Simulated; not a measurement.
HfIr₃: geometry relaxation (part 3 of 3)

Continued. System: HfIr₃ (slab, 12 atoms in the cell). Method: DFT PBE, scalar-relativistic, plane waves, PAW, no spin polarisation; cutoff 420 eV, 9×9×1 k-mesh, Gaussian smearing of 0.1 eV. It belongs to a series of runs on one base structure; here: (1 0 0) slab, atoms relaxed.

Geometry of the input (Å; fractional positions):
```
3.9678  0.0000  0.0000
0.0000  3.9678  0.0000
0.0000  0.0000  24.9195
Ir 0.5000  0.0000  0.3010
Ir 0.0000  0.5000  0.3010
Hf 0.0000  0.0000  0.3806
Ir 0.5000  0.5000  0.3806
Ir 0.5000  0.0000  0.4602
Ir 0.0000  0.5000  0.4602
Hf 0.0000  0.0000  0.5398
Ir 0.5000  0.5000  0.5398
Ir 0.5000  0.0000  0.6194
Ir 0.0000  0.5000  0.6194
Hf 0.0000  0.0000  0.6990
Ir 0.5000  0.5000  0.6990
```

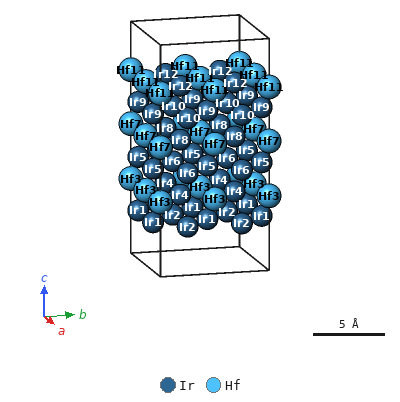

**Figure 1.** The geometry at step 3 of the log (spheres-only view of the 2 × 2 repeat of the cell, with the vacuum cut short, seen slightly off an axis; atoms are numbered from 1 in the order of the input).

**Output, continued**
```
  k-point 1: bands = ["-83.0749", "-82.9598", "-82.9407", "-82.9272", "-82.9164", "-82.8946", "-82.5153", "-82.4895", "-82.3857", "-53.0068", "-52.3400", "-52.2821", "-40.0470", "-40.0176", "-40.0164", "-39.9890", "-39.9831", "-39.9609", "-39.8968", "-39.8962", "-39.8356", "-39.8040", "-39.7857", "-39.7753", "-39.7475", "-39.7164", "-39.7007", "-39.6859", "-39.6514", "-39.6512", "-39.5410", "-39.5409", "-39.3252", "-39.3216", "-39.3213", "-39.3011", "-39.3006", "-39.2903", "-39.2168", "-21.7875", "-21.6193", "-21.6142", "-21.1026", "-21.0680", "-21.0625", "-21.0420", "-21.0363", "-21.0169", "-2.9883", "-2.9772", "-2.9766", "-2.9585", "-2.9493", "-2.9210", "-2.9197", "-2.2775", "-2.2751", "-2.2738", "-2.2734", "-2.2678", "-2.2659", "-2.2648", "-2.2184", "-2.2171", "-2.2126", "-2.2043", "-2.2029", "-2.2022", "-2.2010", "0.0715", "0.9256", "2.2285", "3.0423", "3.0819", "3.1293", "3.3649", "3.4220", "3.6011", "3.6032", "3.6611", "3.7083", "3.8424", "3.9154", "4.2193", "4.2502", "4.5261", "4.5351", "4.7616", "5.2502", "5.3152", "5.6988", "6.2414", "6.5379", "6.6895", "6.7358", "6.8544", "6.8787", "7.0545", "7.1270", "7.2481", "7.6103", "7.8614", "8.0994", "8.1197", "8.2286", "8.4926", "8.5399", "8.5848", "8.7071", "8.8262", "8.9896", "9.1751", "9.3804", "9.5927", "9.8714", "9.9155", "10.0605", "10.1510", "10.3028", "10.7032", "11.1696", "11.3138", "11.4883", "11.5157", "11.7796", "12.2292", "12.4310", "12.5041", "12.7607", "12.9212", "13.0716", "13.3747", "13.3762", "13.5212", "13.6513", "13.9239", "14.3736", "14.5830", "14.7558"]
  k-point 2: bands = ["-83.0747", "-82.9572", "-82.9400", "-82.9295", "-82.9150", "-82.8970", "-82.5129", "-82.4919", "-82.3858", "-53.0067", "-52.3400", "-52.2821", "-40.0475", "-40.0152", "-40.0063", "-39.9763", "-39.9637", "-39.9542", "-39.8841", "-39.8816", "-39.8551", "-39.8078", "-39.7891", "-39.7746", "-39.7470", "-39.7268", "-39.7201", "-39.6856", "-39.6703", "-39.6672", "-39.5203", "-39.5199", "-39.3263", "-39.3233", "-39.3212", "-39.3201", "-39.3194", "-39.2925", "-39.2148", "-21.7860", "-21.6363", "-21.6185", "-21.1004", "-21.0863", "-21.0670", "-21.0604", "-21.0408", "-21.0163", "-2.9882", "-2.9792", "-2.9773", "-2.9580", "-2.9502", "-2.9244", "-2.9200", "-2.2773", "-2.2761", "-2.2747", "-2.2742", "-2.2722", "-2.2661", "-2.2657", "-2.2225", "-2.2180", "-2.2124", "-2.2053", "-2.2043", "-2.2039", "-2.2012", "0.5735", "1.3800", "2.6230", "3.2703", "3.4116", "3.4877", "3.7661", "3.7884", "3.8483", "3.8496", "3.9326", "3.9373", "4.2053", "4.2128", "4.3406", "4.3827", "4.7654", "4.8306", "5.0778", "5.1874", "5.3889", "5.7618", "6.1044", "6.1500", "6.6433", "6.6882", "6.7862", "6.9178", "6.9289", "7.0317", "7.3244", "7.3411", "7.4460", "7.9145", "7.9908", "8.1161", "8.1714", "8.2468", "8.3173", "8.4421", "8.4894", "8.7123", "8.8622", "9.1186", "9.1621", "9.1775", "9.3010", "9.4611", "9.7783", "9.8484", "10.3914", "10.4070", "10.5289", "11.5160", "11.7250", "11.7304", "12.1090", "12.1844", "12.2507", "12.5344", "12.5955", "13.0524", "13.0928", "13.2103", "13.4319", "13.5502", "13.6749", "14.1704", "14.4858", "14.7056"]
  k-point 14: bands = ["-83.0740", "-82.9441", "-82.9398", "-82.9398", "-82.9079", "-82.9072", "-82.5029", "-82.5020", "-82.3859", "-53.0056", "-52.3387", "-52.2808", "-40.1361", "-40.0592", "-40.0039", "-40.0034", "-40.0007", "-39.9347", "-39.9285", "-39.9199", "-39.9112", "-39.8036", "-39.7986", "-39.7400", "-39.6927", "-39.6862", "-39.6817", "-39.6704", "-39.6599", "-39.6129", "-39.5712", "-39.5556", "-39.3201", "-39.3201", "-39.3026", "-39.3023", "-39.2966", "-39.2564", "-39.2116", "-21.7778", "-21.6462", "-21.6440", "-21.0989", "-21.0965", "-21.0879", "-21.0702", "-21.0681", "-21.0100", "-2.9844", "-2.9808", "-2.9806", "-2.9550", "-2.9508", "-2.9218", "-2.9215", "-2.2767", "-2.2766", "-2.2732", "-2.2700", "-2.2694", "-2.2687", "-2.2669", "-2.2185", "-2.2182", "-2.2092", "-2.2075", "-2.2070", "-2.2047", "-2.1986", "2.6706", "2.7314", "2.7693", "3.1331", "3.2330", "3.3243", "3.3418", "3.7363", "4.1144", "4.2633", "4.3676", "4.6457", "5.5743", "5.5843", "5.7214", "5.7567", "5.7659", "6.0026", "6.0571", "6.1542", "6.1602", "6.2570", "6.3211", "6.4406", "6.4765", "6.5602", "6.6362", "6.7532", "6.8805", "6.9494", "7.0383", "7.0783", "7.2774", "7.3243", "7.3455", "7.3772", "7.3852", "7.6030", "7.7788", "7.7963", "7.8444", "7.9898", "8.4340", "8.5121", "8.8962", "8.9118", "8.9826", "9.0857", "9.6969", "9.7537", "9.9549", "10.4981", "10.7265", "10.8138", "11.5577", "11.5665", "11.8742", "11.8954", "12.0196", "12.0305", "12.3641", "12.4182", "12.6116", "12.6436", "12.7066", "12.9738", "13.4703", "13.7109", "13.8788", "14.2903"]
--- Relaxed structure (5 steps of the walk, 4 accepted, 0 SCFs on fresh bases) ---
  F+E_penalty+E_count = -154585.43490505 eV   max|allowed force component| = 1.072e-2 eV/Å
  atoms:
    - { symbol: Ir, position: [0.5, 0.0, 0.3041677018160307] }
    - { symbol: Ir, position: [-1.9023827502738484e-35, 0.5, 0.3041677018160307] }
    - { symbol: Hf, position: [2.34479734336079e-35, 0.0, 0.3803837151153737] }
    - { symbol: Ir, position: [0.5, 0.5, 0.380457214426452] }
    - { symbol: Ir, position: [0.5, 0.0, 0.46015330770922147] }
    - { symbol: Ir, position: [2.212072965434708e-36, 0.5, 0.46015330770922147] }
    - { symbol: Hf, position: [-8.21627101447177e-37, 0.0, 0.5392399714214938] }
    - { symbol: Ir, position: [0.5, 0.5, 0.5398160005601214] }
    - { symbol: Ir, position: [0.5, 0.0, 0.6195016634522768] }
    - { symbol: Ir, position: [-1.2956427368974715e-35, 0.5, 0.6195016634522768] }
    - { symbol: Hf, position: [2.212072965434708e-36, 0.0, 0.6960911482595834] }
    - { symbol: Ir, position: [0.5, 0.5, 0.6963666042619167] }
```

**Trajectory as extended XYZ (Å, eV, eV/Å), 5 frames, from step=1 to step=5**
```
12
Lattice="3.9678 0.0000 0.0000 0.0000 3.9678 0.0000 0.0000 0.0000 24.9195" Properties=species:S:1:pos:R:3:forces:R:3 step=1 energy=-154585.33870
Ir    1.9839    0.0000    7.5000    0.0000   0.0000   0.6783
Ir    0.0000    1.9839    7.5000    0.0000   0.0000   0.6783
Hf    0.0000    0.0000    9.4839    0.0000   0.0000  -0.5770
Ir    1.9839    1.9839    9.4839    0.0000   0.0000  -0.5837
Ir    1.9839    0.0000   11.4678    0.0000   0.0000  -0.0837
Ir    0.0000    1.9839   11.4678    0.0000   0.0000  -0.0837
Hf    0.0000    0.0000   13.4517    0.0000   0.0000  -0.0399
Ir    1.9839    1.9839   13.4517    0.0000   0.0000   0.1785
Ir    1.9839    0.0000   15.4356    0.0000   0.0000   0.4184
Ir    0.0000    1.9839   15.4356    0.0000   0.0000   0.4184
Hf    0.0000    0.0000   17.4195    0.0000   0.0000  -0.5624
Ir    1.9839    1.9839   17.4195    0.0000   0.0000  -0.4418
12
Lattice="3.9678 0.0000 0.0000 0.0000 3.9678 0.0000 0.0000 0.0000 24.9195" Properties=species:S:1:pos:R:3:forces:R:3 step=2 energy=-154585.18367 accepted=F
Ir    1.9839    0.0000    7.6942    0.0000   0.0000  -1.3731
Ir    0.0000    1.9839    7.6942    0.0000   0.0000  -1.3731
Hf    0.0000    0.0000    9.4648    0.0000   0.0000   1.1494
Ir    1.9839    1.9839    9.4639    0.0000   0.0000   1.1701
Ir    1.9839    0.0000   11.4456    0.0000   0.0000   0.4916
Ir    0.0000    1.9839   11.4456    0.0000   0.0000   0.4916
Hf    0.0000    0.0000   13.4378    0.0000   0.0000  -0.4356
Ir    1.9839    1.9839   13.4695    0.0000   0.0000  -0.6951
Ir    1.9839    0.0000   15.4363    0.0000   0.0000  -0.5060
Ir    0.0000    1.9839   15.4363    0.0000   0.0000  -0.5060
Hf    0.0000    0.0000   17.2498    0.0000   0.0000   1.0004
Ir    1.9839    1.9839   17.2786    0.0000   0.0000   0.5858
12
Lattice="3.9678 0.0000 0.0000 0.0000 3.9678 0.0000 0.0000 0.0000 24.9195" Properties=species:S:1:pos:R:3:forces:R:3 step=3 energy=-154585.43036
Ir    1.9839    0.0000    7.5945    0.0000   0.0000  -0.1868
Ir    0.0000    1.9839    7.5945    0.0000   0.0000  -0.1868
Hf    0.0000    0.0000    9.4737    0.0000   0.0000   0.1795
Ir    1.9839    1.9839    9.4738    0.0000   0.0000   0.1959
Ir    1.9839    0.0000   11.4651    0.0000   0.0000   0.0185
Ir    0.0000    1.9839   11.4651    0.0000   0.0000   0.0185
Hf    0.0000    0.0000   13.4352    0.0000   0.0000  -0.0057
Ir    1.9839    1.9839   13.4494    0.0000   0.0000  -0.0099
Ir    1.9839    0.0000   15.4400    0.0000   0.0000  -0.0767
Ir    0.0000    1.9839   15.4400    0.0000   0.0000  -0.0767
Hf    0.0000    0.0000   17.3396    0.0000   0.0000   0.0703
Ir    1.9839    1.9839   17.3456    0.0000   0.0000   0.0602
12
Lattice="3.9678 0.0000 0.0000 0.0000 3.9678 0.0000 0.0000 0.0000 24.9195" Properties=species:S:1:pos:R:3:forces:R:3 step=4 energy=-154585.43473
Ir    1.9839    0.0000    7.5778    0.0000   0.0000   0.0302
Ir    0.0000    1.9839    7.5778    0.0000   0.0000   0.0302
Hf    0.0000    0.0000    9.4803    0.0000   0.0000  -0.0239
Ir    1.9839    1.9839    9.4817    0.0000   0.0000  -0.0184
Ir    1.9839    0.0000   11.4695    0.0000   0.0000  -0.0323
Ir    0.0000    1.9839   11.4695    0.0000   0.0000  -0.0323
Hf    0.0000    0.0000   13.4373    0.0000   0.0000   0.0105
Ir    1.9839    1.9839   13.4501    0.0000   0.0000   0.0326
Ir    1.9839    0.0000   15.4371    0.0000   0.0000   0.0049
Ir    0.0000    1.9839   15.4371    0.0000   0.0000   0.0049
Hf    0.0000    0.0000   17.3465    0.0000   0.0000  -0.0088
Ir    1.9839    1.9839   17.3521    0.0000   0.0000   0.0024
12
Lattice="3.9678 0.0000 0.0000 0.0000 3.9678 0.0000 0.0000 0.0000 24.9195" Properties=species:S:1:pos:R:3:forces:R:3 step=5 energy=-154585.43491
Ir    1.9839    0.0000    7.5797    0.0000   0.0000  -0.0008
Ir    0.0000    1.9839    7.5797    0.0000   0.0000  -0.0008
Hf    0.0000    0.0000    9.4790    0.0000   0.0000  -0.0038
Ir    1.9839    1.9839    9.4808    0.0000   0.0000   0.0026
Ir    1.9839    0.0000   11.4668    0.0000   0.0000   0.0073
Ir    0.0000    1.9839   11.4668    0.0000   0.0000   0.0073
Hf    0.0000    0.0000   13.4376    0.0000   0.0000  -0.0107
Ir    1.9839    1.9839   13.4519    0.0000   0.0000  -0.0059
Ir    1.9839    0.0000   15.4376    0.0000   0.0000   0.0024
Ir    0.0000    1.9839   15.4376    0.0000   0.0000   0.0024
Hf    0.0000    0.0000   17.3462    0.0000   0.0000   0.0011
Ir    1.9839    1.9839   17.3531    0.0000   0.0000  -0.0012
```

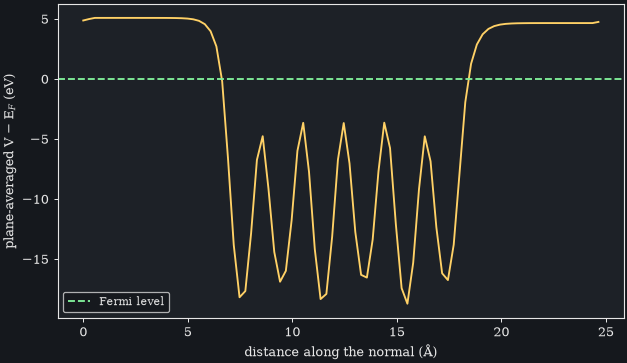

**Figure 2.** Plane average of the electrostatic potential energy of an electron across the cell, from the Fermi level. The vacuum level lies 4.66 eV above the Fermi level on the upper side and 5.09 eV on the lower.

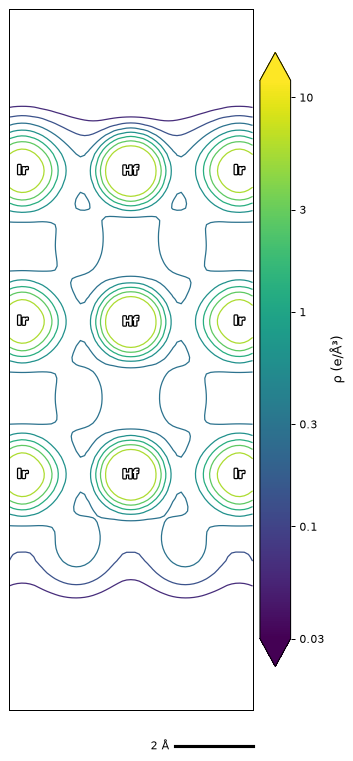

**Figure 3.** Valence charge density (pseudo) on the (11̄0) plane of the calculation cell, a cut from vacuum to vacuum. The section cuts through Hf and Ir sites. Hf–Ir (2.81 Å): ρ at the midpoint is about 0.34 e/Å³. The density dies away to nearly zero in the vacuum. The fields are those of the smooth PAW valence density.

**Key numbers**

- outcome: converged
- electrons treated: 231
- free energy: −154585.4349 eV
- work function, top face: 4.66 eV
- work function, bottom face: 5.09 eV
- Fermi energy: 8.987 eV
- gap on the k-point mesh: none (metallic)
- final volume: 392.31 Å³
- work function (upper face): 4.66 eV
- largest force (length of the vector) at the end: 0.011 eV/Å
- wall time: 3.5 min (CPU time 14 min)
- peak memory: 1.7 GiB

**Notes**

Warnings of the run: the exchange-correlation potential is rough where the density is thin. Spin–orbit coupling is left out, which matters for Hf and Ir.

Hardware used: 4 threads of Arm Neoverse V1. The host was shared with other jobs. The program was a development build.
